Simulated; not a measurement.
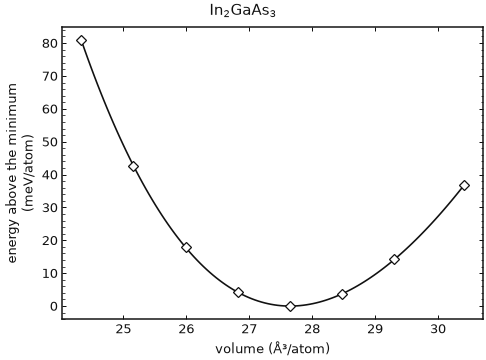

The plot gives the computed energy above the minimum against volume for In₂GaAs₃, space group P3m1 (No. 156) (cell built by us, not taken from a database).

The given structure:
```
In Ga As
1.0
     4.27281    0.00000    0.00000
    -2.13641    3.70036    0.00000
     0.00000    0.00000   10.49223
In Ga As
2 1 3
Direct
  0.33333 0.66667 0.00533
  0.66667 0.33333 0.66029
  0.00000 0.00000 0.33273
  0.33333 0.66667 0.75117
  0.66667 0.33333 0.40486
  0.00000 0.00000 0.09563
```

How it was computed, with an electronic-structure code: third-order Birch-Murnaghan fit to density functional energies at scaled volumes of the given relaxed cell, shape and atoms relaxed at each volume (as far as symmetry leaves them free); energies count from the fitted minimum; plane waves with PAW datasets, Γ-centred k mesh. Level: PBE, no spin polarisation.

wave cutoff 420 eV; k mesh 12×12×4; occupations Gaussian; smearing width 0.1 eV.

From this curve and the settings, what does the calculation give for the pressure at the same points?

The pressure falls from 8.81 GPa at volume 24.331 Å³/atom to −3.88 GPa at 30.414 Å³/atom, and changes sign near 27.6 Å³/atom.

```tsv
volume (Å³/atom)	pressure (GPa)
24.331	8.81
25.160	6.02
25.990	3.66
26.819	1.67
27.649	0.00
28.478	-1.41
29.308	-2.59
30.414	-3.88
```

Wall times with 6 atoms in the input, where recorded: PBE cell relaxation, 41 s; PBE fixed-volume relaxation (7 runs), 66 to 94 s each. They ran on 4 threads of Arm Neoverse V1. Launch command: `dft run input.yaml --threads 4 --pin off --max-ram 8192MiB --backend cpu --events-out ev --progress --plain --runs-dir out`. This isn't a like-for-like benchmark. The hosts were shared with other jobs. The program was a development build.
